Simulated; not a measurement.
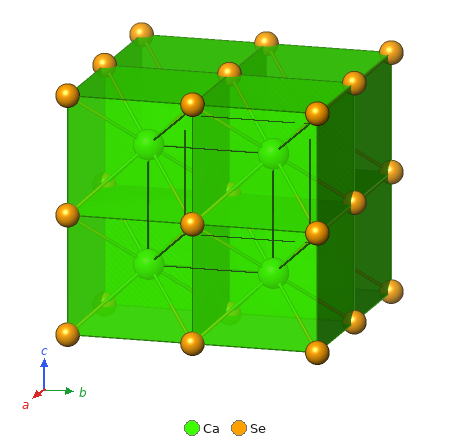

The crystal in a polyhedral representation, seen slightly off an axis. The box is the conventional unit cell; atoms on or close to its faces, edges and corners are drawn wherever they repeat. Some atoms of the next cells are drawn as well.

CaSe, space group P4/mmm (No. 123), a = 3.635 Å, b = 3.635 Å, c = 3.440 Å, α = 90.00°, β = 90.00°, γ = 90.00°. Starting structure: a structure type filled with these elements by a generator (whether the compound takes this form wasn't checked). The cell was then strained or its atoms displaced on purpose. The program was used for an electronic-structure calculation on it.

This one geometry was computed with an electronic-structure code (DFT, plane waves, PAW) at three levels of theory: PBE, HSE06 and r2SCAN. It was relaxed with r2SCAN and then strained.

How does the band gap change with the level of theory?

Answer. PBE: a gap of 0.10 eV, direct; r2SCAN: a gap of 0.54 eV, direct; HSE06: a gap of 0.86 eV, direct.

Collect the results in a table.

Answer.
| level | cutoff (eV) | k-mesh of the run's cell | gap (eV) | pressure (GPa) |
| --- | --- | --- | --- | --- |
| PBE | 420 | 8×8×8 | 0.10 | 4.0 |
| HSE06 | 420 | 6×6×6 | 0.86 | 3.6 |
| r2SCAN | 500 | 8×8×8 | 0.54 | 3.4 |

Gaps are taken on the k-mesh or band path of each run.

Wall-clock times with 2 atoms in the input: PBE single point, 2.4 s; r2SCAN single point, 6 s; HSE06 single point, 56 s. They ran on 4 threads (processor not recorded). Launch command: `dft run input.yaml --threads 4 --pin off --max-ram 3686MiB --backend cpu --events-out ev --progress --plain --runs-dir out`. Each time covers all that its run computed. The program was a development build.
